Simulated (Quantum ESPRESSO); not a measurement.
## Energy of CrB along an even scaling of the cell

System: CrB (2 atoms in the cell).
Method: Kohn-Sham DFT of a periodic cell, rev-vdW-DF2, PseudoDojo 0.4.1 SR PBE standard, spin-polarised (Quantum ESPRESSO 7.5).

The 7 runs differ only in the geometry, by an even scaling of the cell at fixed fractional positions. The structure was built on a prototype by a generator; it need not be a known phase.

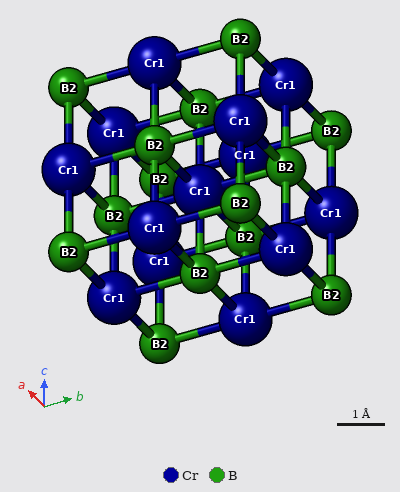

Figure 1. The structure of run 4 (ball-and-stick view of the cell 4 times as large as that of the calculation, set on its symmetry axes, seen at an oblique angle; atoms are numbered from 1 in the order of the input).

## Input of run 4
```
&CONTROL
  calculation = 'scf'
  prefix = 'pwscf'
  outdir = './tmp'
  pseudo_dir = './pseudo'
  tprnfor = .true.
  tstress = .true.
  disk_io = 'nowf'
/
&SYSTEM
  ibrav = 0
  nat = 2
  ntyp = 2
  ecutwfc = 94
  nbnd = 18
  input_dft = 'vdw-df2-b86r'
  occupations = 'smearing'
  smearing = 'fd'
  degauss = 0.00367493
  nspin = 2
  starting_magnetization(1) = 0.2143
  starting_magnetization(2) = 0
/
&ELECTRONS
  conv_thr = 4d-10
  electron_maxstep = 120
  mixing_beta = 0.3
/
ATOMIC_SPECIES
Cr    51.9961 Cr.upf
B     10.8100 B.upf
CELL_PARAMETERS angstrom
   0.0000000000    2.0796800000    2.0796800000
   2.0796800000    0.0000000000    2.0796800000
   2.0796800000    2.0796800000    0.0000000000
ATOMIC_POSITIONS crystal
Cr     0.5000000000    0.5000000000    0.5000000000
B      0.0000000000    0.0000000000    0.0000000000
K_POINTS automatic
9 9 9 0 0 0
```

Command:
```bash
OMP_NUM_THREADS=1 pw.x -in pw.in > pw.out
```

Lattice vectors (Å) and fractional positions of run 4:
```
   0.000000    2.079680    2.079680
   2.079680    0.000000    2.079680
   2.079680    2.079680    0.000000
Cr  0.500000  0.500000  0.500000
B   0.000000  0.000000  0.000000
```

Run 2 differs from it as follows:
```diff
-   0.0000000000    2.0796800000    2.0796800000
-   2.0796800000    0.0000000000    2.0796800000
-   2.0796800000    2.0796800000    0.0000000000
+   0.0000000000    2.0515727707    2.0515727707
+   2.0515727707    0.0000000000    2.0515727707
+   2.0515727707    2.0515727707    0.0000000000
```

## Results, with one run withheld

| run | volume per atom (Å³) | free energy per atom, from the lowest run given (meV) | pressure (GPa) |
| --- | --- | --- | --- |
| 1 | 8.455 | 21.04 | 15.63 |
| 2 | 8.635 | ? | ? |
| 3 | 8.815 | 0.42 | 3.07 |
| 4 | 8.995 | 0.00 | −2.31 |
| 5 | 9.175 | 5.32 | −7.18 |
| 6 | 9.355 | 15.84 | −11.55 |
| 7 | 9.534 | 31.04 | −15.52 |

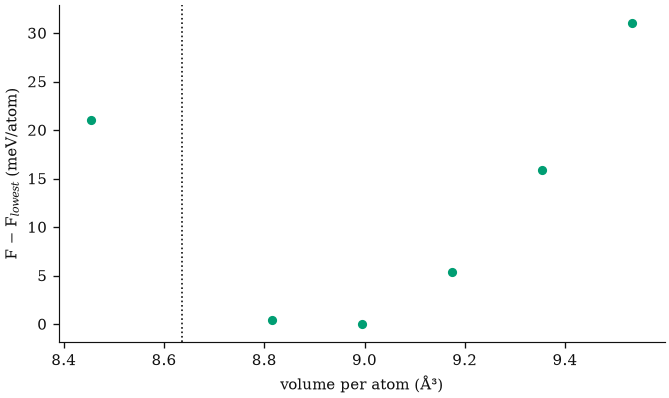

Figure 2. Free energy per atom of the runs given; the dotted line marks run 2.

What should run 2 give?

A cubic polynomial in V^(−2/3) (the Birch–Murnaghan form), fitted to the 6 runs given, misses them by at most 0.02 meV per atom. With x = V^(−2/3) − 0.23039 Å⁻², it reads F = 0.86607 − 1323.3 x + 3.0709e+05 x² − 76934 x³ (meV per atom). At run 2 it gives 7.22 meV per atom, and the run itself gives 7.21. The slope of the fit gives a pressure −dF/dV of 9.07 GPa there, and the run prints 9.04 GPa. The fit has its minimum at 8.917 Å³ per atom, where V d²F/dV² gives 265 GPa: the bulk modulus at this level, since symmetry fixes the shape and the positions.

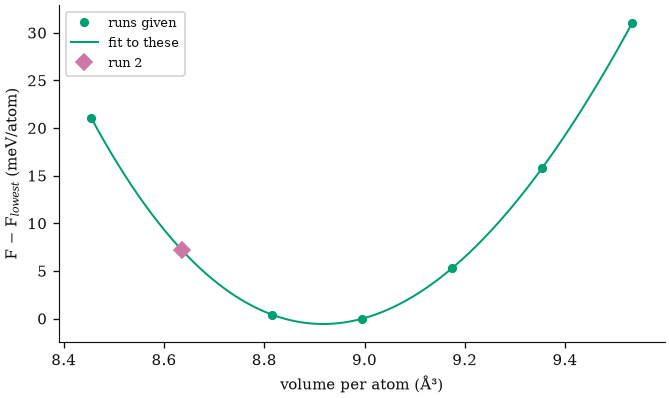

Figure 3. The fit and the withheld run.

## Some lines of the output (run 2)
```
[...]
     total energy              =    -183.91563798 Ry
     total energy              =    -183.91613696 Ry
     total energy              =    -183.91605243 Ry
     total energy              =    -183.92081333 Ry
     total energy              =    -183.92085608 Ry
     total energy              =    -183.92093406 Ry
     total energy              =    -183.92094647 Ry
     total energy              =    -183.92094629 Ry
     total energy              =    -183.92094665 Ry
     the Fermi energy is    17.5147 ev
!    total energy              =    -183.92094675 Ry
     The total energy is F=E-TS. E is the sum of the following terms:
     Computing stress (Cartesian axis) and pressure
          total   stress  (Ry/bohr**3)                   (kbar)     P=       90.43
```

Notes: Further notes kept with the run: potentials made for another functional. Points of doubt noted for this run: potentials made for another functional.

Timing: 7 timed runs behind this (rev-vdW-DF2 single point; inputs of 2 atoms) took 1.7 to 2.3 min of wall time each (median 1.9 min), on one thread of Arm Neoverse V2. The hosts were shared, so the times are rough.
